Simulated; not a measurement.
Input of the run:

```
crystal:
  lattice:
    - [4.0870352, 0.0, 0.0]
    - [0.0, 4.0870352, 0.0]
    - [0.0, 0.0, 11.7077997]
  atoms:
    - { symbol: Zn, position: [0.0, 0.0, 0.0] }
    - { symbol: Cd, position: [0.5, 0.5, 0.238255] }
    - { symbol: Cd, position: [0.0, 0.0, 0.5] }
    - { symbol: Cd, position: [0.5, 0.5, 0.761745] }
    - { symbol: S, position: [0.5, 0.0, 0.369119] }
    - { symbol: S, position: [0.0, 0.5, 0.630881] }
    - { symbol: S, position: [0.5, 0.0, 0.893055] }
    - { symbol: S, position: [0.0, 0.5, 0.106945] }
basis:
  ecutwfc: 500
kpoints:
  mp_grid: { grid: [8, 8, 4] }
  band_path:
    path:
      - [[0.0, 0.0, 0.0], [0.0, 0.5, 0.0], [0.5, 0.5, 0.0], [0.0, 0.0, 0.0], [0.0, 0.0, 0.5], [0.0, 0.5, 0.5], [0.5, 0.5, 0.5], [0.0, 0.0, 0.5]]
      - [[0.0, 0.5, 0.0], [0.0, 0.5, 0.5]]
      - [[0.5, 0.5, 0.0], [0.5, 0.5, 0.5]]
    npoints: 14
hamiltonian:
  xc: r2scan
scf:
  occupations: { method: gaussian, width: 0.02 }
  n_extra_bands: 20
output:
  forces: true
  stress: true
  eigenvalues: true
  populations: true
  dos: { projected: true, de: 0.02, nscf_kmesh: { grid: [12, 12, 6] } }
  bader: true
  write_density: true
  write_potential: true
  elf: true
  volumetric_format: npy
```

Command:
```bash
dft run input.yaml --threads 4 --pin off --max-ram 8192MiB --backend cpu --events-out ev --progress --plain --runs-dir out
```

What does the calculation give for the electronic structure? The path is Γ–X–M–Γ–Z–R–A–Z|X–R|M–A.

The material is gapped. The gap along this path is 1.63 eV and direct: both edges lie at Γ. Two bands meet at the valence-band top at Γ: it is doubly degenerate (spin aside). The next level lies only 0.11 eV lower. The top valence band spans 1.9 eV and the lowest conduction band 3.0 eV. The direct gaps are 6.44 eV at A, 1.63 eV at Γ and 2.86 eV at Z.

The structure is an invented one, so it need not be a known or stable phase.

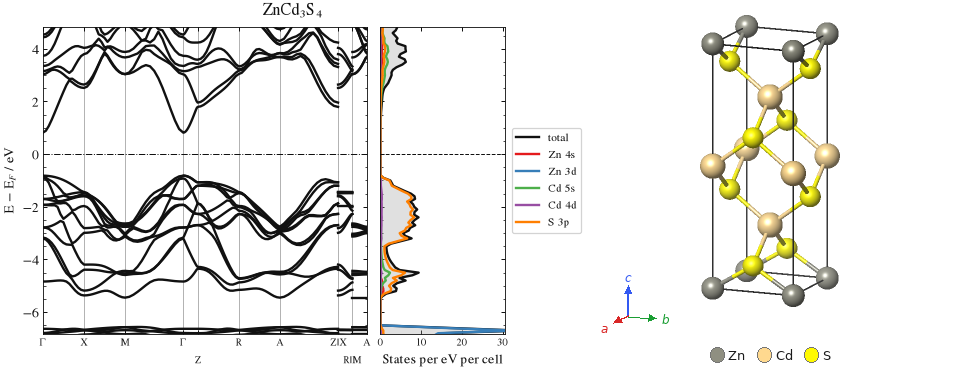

Band structure and density of states, beside the structure. Energies are counted from the Fermi level. The partial curves are projected on Löwdin-orthogonalised atomic shells; they sum to less than the total at higher energies, where shells without a projector contribute.

Timing: a run of the r2SCAN single point behind this (8 atoms in its input) took 2.3 min on 4 threads of Arm Neoverse V2, with a peak memory of 1.8 GiB. The host was shared, and the program was a development build.
